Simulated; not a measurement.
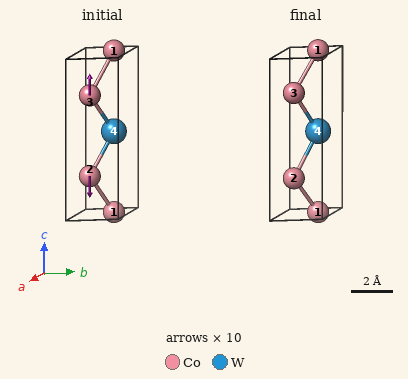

The structure of crystalline Co3W (a generated structure, set up in P-6m2) (coarse preliminary run) before (left) and after (right) a relaxation, at one scale. The purple arrows give the displacements (the part carried along by the change of the cell is left out), magnified 10 times.

The picture is a ball-and-stick view of the cell of the calculation, seen slightly off an axis.

These are results of DFT PBE, scalar-relativistic, plane waves, PAW, not measurements. Settings: plane-wave cutoff 420 eV; k-point mesh 6 × 6 × 2; occupations gaussian; smearing width 0.1 eV; collinear spin; cell and atoms relaxed; force threshold 0.04 eV/Å; at most 70 steps.

Question: Describe what moved and what it gained.

Answer: Over 4 accepted moves (5 points after the start) the energy falls by 32.5 meV per atom. The largest force component goes from 1 to 0.00078 eV/Å. Pressure: 5.02 GPa at the start and −0.09 GPa at the end. At 1 point the geometry stayed and the basis and grid were re-selected for the new cell (energy shift of 0.2 meV per atom at most each time). The largest moves relative to the cell, 0.11 Å, are those of Co2 and Co3. Co3 goes along +c. W stays in place. Cell: a = b 2.615 → 2.635 Å (+0.8 %), c 8.227 → 8.243 Å (+0.2 %). Volume +1.7 %. Among the contacts that change: Co2–W4 2.551 → 2.651 Å, Co1–Co2 2.551 → 2.473 Å, Co1–Co1 2.615 → 2.635 Å, W4–W4 2.615 → 2.635 Å. The space group stays P-6m2 (No. 187).

Limits of the set-up: the k-point mesh is coarse for a cell with partly filled bands.

Timing: the PBE cell relaxation behind this (4 atoms in its input) took 31 s of wall time on 4 threads of Intel Xeon at 2.5 GHz (Skylake/Cascade Lake), with a peak memory of 0.43 GiB. Command: `dft run input.yaml --threads 4 --pin off --max-ram 8192MiB --backend cpu --events-out ev --progress --plain --runs-dir out`. The host was shared, so the time is rough. The program was a development build.
